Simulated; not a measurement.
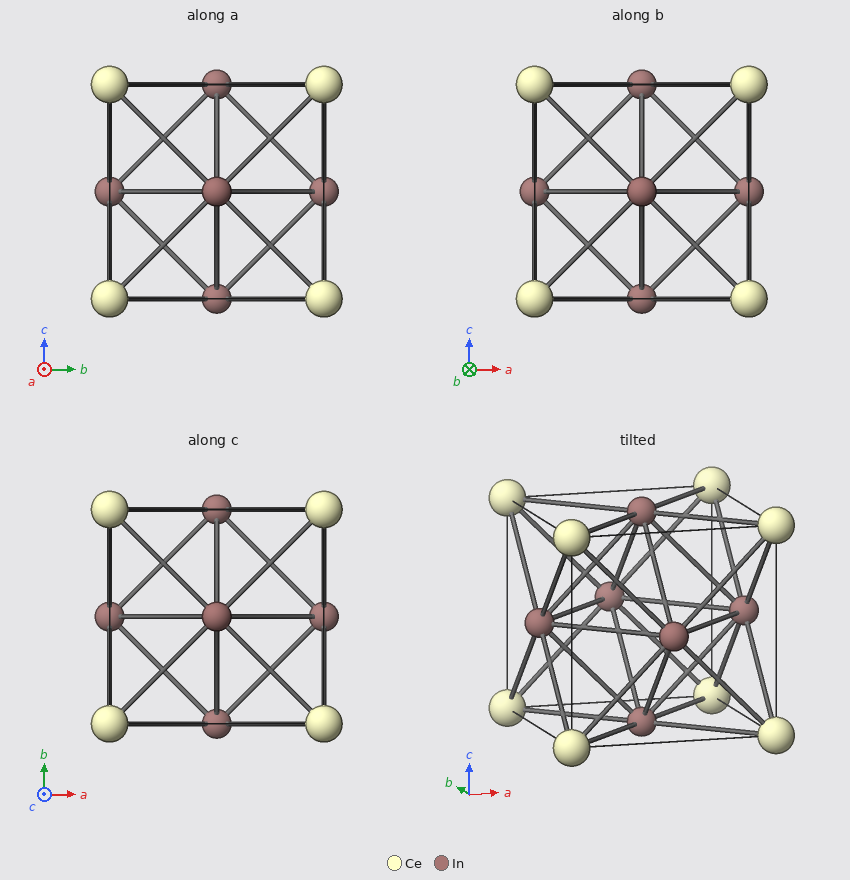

Crystal structure, ball-and-stick style, seen along the a axis, along the b axis, along the c axis and slightly off an axis. Lines trace the edges of the conventional unit cell.

Lattice parameters: a = 4.6907 Å, b = 4.6907 Å, c = 4.6907 Å, α = 90.000°, β = 90.000°, γ = 90.000°.

**Put the structure into a CIF in P1 with every atom of the cell.**

```cif
data_structure
_symmetry_space_group_name_H-M 'P 1'
_symmetry_Int_Tables_number 1
_cell_length_a 4.6907
_cell_length_b 4.6907
_cell_length_c 4.6907
_cell_angle_alpha 90.000
_cell_angle_beta 90.000
_cell_angle_gamma 90.000
_cell_volume 103.21
loop_
_atom_site_label
_atom_site_type_symbol
_atom_site_fract_x
_atom_site_fract_y
_atom_site_fract_z
_atom_site_occupancy
Ce1 Ce 0.0000 0.0000 0.0000 1
In1 In 0.0000 0.5000 0.5000 1
In2 In 0.5000 0.5000 0.0000 1
In3 In 0.5000 0.0000 0.5000 1
```

The structure was taken from a structure type known for this compound. Earlier steps of the study, as a rule a relaxation of our own, may have changed the cell and positions, so they can lie some per cent off the listed ones. The program was used for an electronic-structure calculation on it.

Timing: the PBE+U single point behind this (4 atoms in its input) needed 6.8 s of wall time on 4 threads of Arm Neoverse V1, with a peak memory of 0.69 GiB. Launch command: `dft run input.yaml --threads 4 --pin off --max-ram 9216MiB --backend cpu --events-out ev --progress --plain --runs-dir out`. The host was shared, so the time is rough. The program was a development build.
